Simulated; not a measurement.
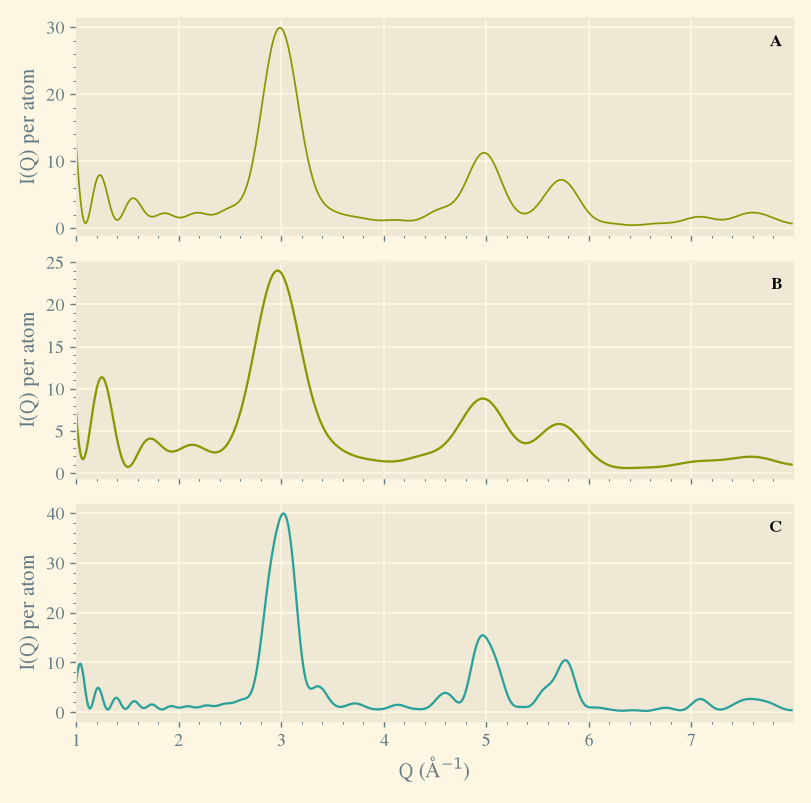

X-ray scattering of spheres cut from the crystal structure of BN (P3m1, a = 2.546 Å, b = 2.546 Å, c = 10.448 Å, α = 90.00°, β = 90.00°, γ = 120.00°), calculated atom by atom with the Debye equation (B = 0.5 Å², no relaxation of the surface). It is based on the geometry relaxed with DFT PBEsol, scalar-relativistic, plane waves, PAW; the starting structure was generated, so it need not be a known form of this composition.

The spheres are 14, 20 and 36 Å across. Which curve is which?

curve A: 20 Å (718 atoms); curve B: 14 Å (270 atoms); curve C: 36 Å (4154 atoms). Peak widths go roughly as 2π/D, so the largest sphere has the sharpest peaks.

Index the main peaks of the largest sphere.

Q ≈ 3.02 Å⁻¹: 005 + 102/012; Q ≈ 4.60 Å⁻¹: 106/016; Q ≈ 4.96 Å⁻¹: 110; Q ≈ 5.77 Å⁻¹: 115 + 202/022; Q ≈ 7.09 Å⁻¹: 207/027.

A run of the PBEsol cell relaxation behind this (10 atoms in its input) took 53 s (wall time) on one thread of Arm Neoverse V2, with a peak memory of 0.34 GiB. The host was shared, so the time is rough. The program was a development build.
